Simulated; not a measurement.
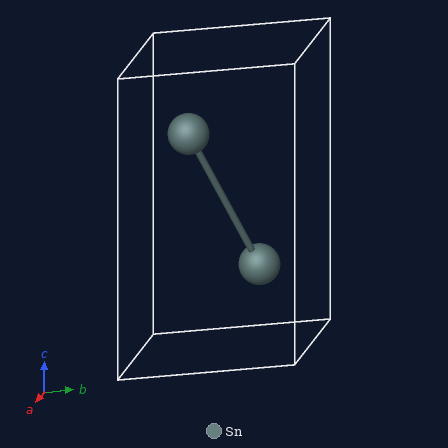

System: Sn, space group P6_3/mmc (No. 194). The picture shows the conventional cell.

Structure:
```
Sn
1.0
     3.41139    0.00000    0.00000
    -1.70570    2.95435    0.00000
     0.00000    0.00000    5.66829
Sn
2
Cartesian
  0.0000 1.9696 1.4171
  1.7057 0.9848 4.2512
```

Input of one of the runs behind the figure:
```
crystal:
  lattice:
    - [3.3652878995, 0.0, 0.0]
    - [-1.6826439498, 2.9144248121, 0.0]
    - [0.0, 0.0, 5.5916841078]
  atoms:
    - { symbol: Sn, position: [0.3333333333, 0.6666666667, 0.25] }
    - { symbol: Sn, position: [0.6666666667, 0.3333333333, 0.75] }
hamiltonian:
  xc: rpbe
  pseudopotentials:
    kind: paw
    paw:
      Sn: "pseudopotentials/Sn.paw"
basis:
  ecutwfc: 420
  fft_grid_basis: typed
kpoints:
  mp_grid: { grid: [12, 12, 6], shift: [0, 0, 0] }
magnetization:
  spin_polarized: false
scf:
  occupations: { method: fermi_dirac, width: 0.1 }
  lower_state_search: "off"
output:
  stress: true
```

Run as:
```bash
dft run input.yaml --threads 2 --pin off --max-ram 5120MiB --backend cpu --events-out ev --progress --plain --runs-dir out
```

How it was computed, with an electronic-structure code: plane-wave DFT, scalar-relativistic PAW made under PBE with cores redone for the functional, no dispersion; the given relaxed cell is scaled uniformly, energy at zero smearing counts from the unscaled cell, pressure at the given Fermi-Dirac smearing is positive in compression. Level: RPBE, no spin polarisation.

wave cutoff 420 eV; smearing width 0.1 eV; k mesh 12×12×6.

V(given) is 28.56 Å³/atom.

What does the calculation give for the energy change per atom and pressure against V/V(given)? The V/V(given) takes the values 0.88, 0.92, 0.96, 1.00, 1.04, 1.08, 1.12.

A third-order Birch–Murnaghan fit gives V0 = 28.65 Å³/atom, B0 = 43.3 GPa and B′ = 4.4. The energy change per atom is 73.58 meV at V/V(given) 0.88 and 43.17 meV at 1.12; the lowest computed point is at V/V(given) 1.00 (0.00 meV). The pressure falls from 7.60 GPa at V/V(given) 0.88 to −3.70 GPa at 1.12, and changes sign near 1.00.

```
V/V(given)  energy change per atom (meV)  pressure (GPa)
      0.88                         73.58            7.60
      0.92                         30.95            4.53
      0.96                          7.70            2.09
      1.00                          0.00            0.13
      1.04                          4.89           -1.45
      1.08                         19.96           -2.70
      1.12                         43.17           -3.70
```

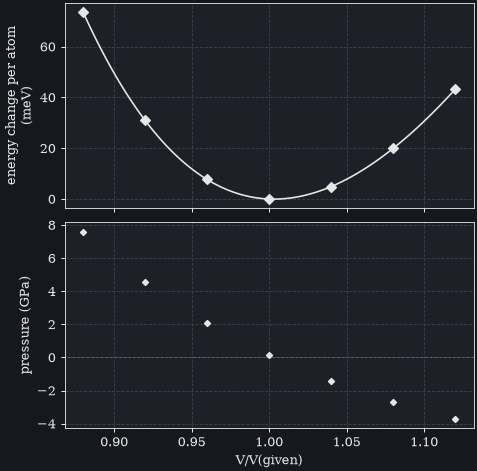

Cost: 7 timed runs behind this (RPBE equation of state; inputs of 2 atoms) took 0.87 to 1.5 s of wall time each (median 1 s), on 2 threads of AMD EPYC 9R45 (Zen 5). The hosts were shared, so the times are rough. The program was a development build.
